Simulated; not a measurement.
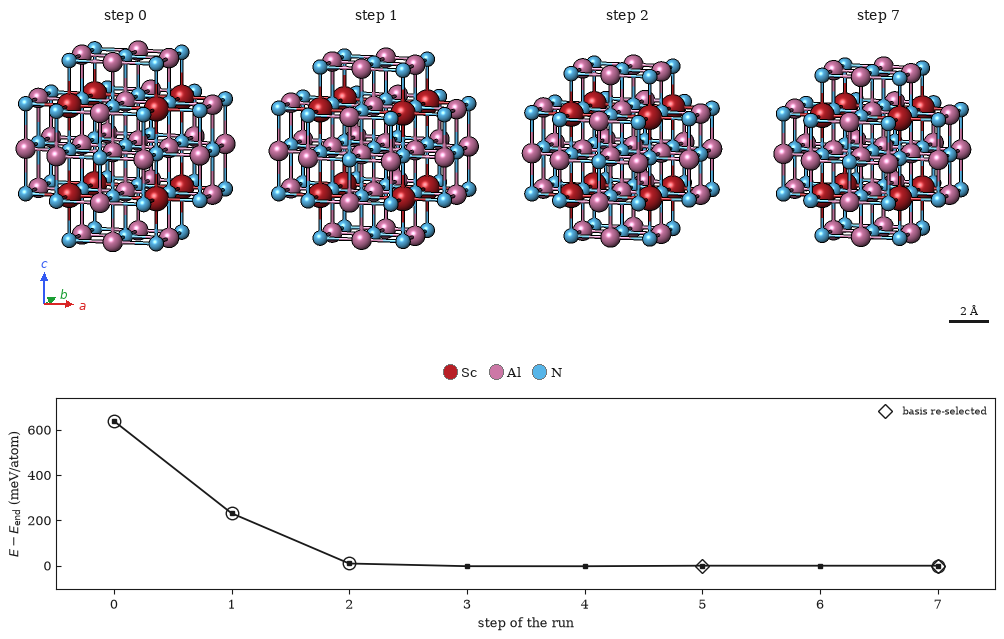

Frames of a relaxation of solid ScAl$_{3}$N$_{4}$ (a generated structure, set up in Pm-3m) (coarse preliminary run), marked on the history of the run. Style: ball-and-stick. Shown: the cell of the calculation, slightly off an axis.

Computed with DFT PBE, scalar-relativistic, plane waves, PAW.

Input file:
```yaml
crystal:
  lattice:
    - [4.73933754, 0.0, 0.0]
    - [0.0, 4.73933754, 0.0]
    - [0.0, 0.0, 4.73933754]
  atoms:
    - { symbol: Sc, position: [0.0, 0.0, 0.0] }
    - { symbol: Al, position: [0.5, 0.0, 0.5] }
    - { symbol: Al, position: [0.5, 0.5, 0.0] }
    - { symbol: Al, position: [0.0, 0.5, 0.5] }
    - { symbol: "N", position: [0.0, 0.5, 0.0] }
    - { symbol: "N", position: [0.5, 0.5, 0.5] }
    - { symbol: "N", position: [0.0, 0.0, 0.5] }
    - { symbol: "N", position: [0.5, 0.0, 0.0] }
basis:
  ecutwfc: 420
kpoints:
  mp_grid: { grid: [4, 4, 4] }
hamiltonian:
  xc: pbe
scf:
  occupations: { method: gaussian, width: 0.1 }
  lower_state_search: "off"
output:
  forces: true
  stress: true
  eigenvalues: true
relax:
  adjacent_minimum: "off"
  f_tol: 0.04
  max_steps: 70
  cell: { stress_tol: 0.4 }
```

Run as
```bash
dft run input.yaml --threads 1 --pin off --max-ram 2560MiB --backend cpu --events-out ev --progress --plain --runs-dir out
```

Q: What happens along the run?

A: No atom moves by more than 0.005 Å relative to the cell. The volume changes by −29.6 %, with a = b = c 4.739 → 4.216 Å (−11.0 %). Among the contacts that change: Al2–N6 2.370 → 2.108 Å, Sc1–N5 2.370 → 2.108 Å. The space group stays Pm-3m (No. 221). The energy falls by 639 meV per atom in 5 accepted moves (7 points after the start). All forces vanish by symmetry, so only the cell relaxes. The pressure goes from −38.09 to −0.01 GPa. At 2 points the geometry stayed and the basis and grid were re-selected for the new cell (energy shift of 2.4 meV per atom at most each time). Cost: 9.8 s on 1 thread of Intel(R) Xeon(R) 6975P-C (Granite Rapids), on a shared host, peak memory 0.43 GiB. Energy changes below include the shifts from bases selected anew. From step 0 to 1: volume −13.9 %, energy −407 meV per atom. From step 1 to 2: volume −14.6 %, energy −222 meV per atom. From step 2 to 7: volume −4.2 %, energy −9.7 meV per atom.
